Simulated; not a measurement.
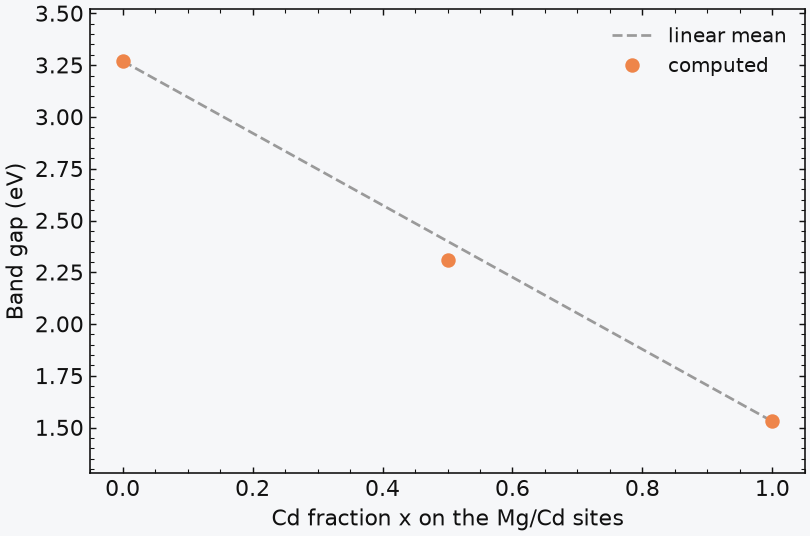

Band gap against composition for ordered alloys between MgTe (x = 0) and CdTe (x = 1) on the zincblende lattice, each cell relaxed with r2SCAN. Gaps are the smallest over the k points computed, and direct or indirect in the zone of each ordered cell. Method: HSE06, built-in PAW set, no spin polarisation, no spin-orbit coupling.

> How large is the bowing?

With b = (linear mean − gap)/[x(1 − x)], the cells give 0.3 eV for MgCdTe₂ (CuAu order).

| cell | x | atoms | space group | volume (Å³/atom) | gap (eV) | kind |
| --- | --- | --- | --- | --- | --- | --- |
| MgTe | 0.00 | 2 | F-43m | 33.80 | 3.27 | direct |
| MgCdTe₂ | 0.50 | 4 | P-4m2 (CuAu order) | 34.50 | 2.31 | direct |
| CdTe | 1.00 | 2 | F-43m | 35.29 | 1.53 | direct |

The end compounds differ by 1.4 % in lattice parameter (cube root of the volume). Small ordered cells aren't random alloys; their gaps depend on the ordering. Spin-orbit coupling is left out, which matters for Te. The PAW data sets were made with another functional. MgCdTe₂ and CdTe: the k mesh is thin for exact exchange. The usual form of MgTe is wurtzite or NiAs-type. MgCdTe₂: the cell was built by a generator and needn't be a form met in nature.

Run times: 3 timed runs behind this (HSE06 single point; inputs of 2 to 4 atoms) needed 17 s to 1.7 min of wall time each, on 2 to 4 threads of Arm Neoverse V2 (where recorded). Launch command of the longest: `dft run input.yaml --threads 2 --pin off --max-ram 2211MiB --backend cpu --events-out ev --progress --plain --runs-dir out`. Some hosts were shared, so the times are rough. The program was a development build.
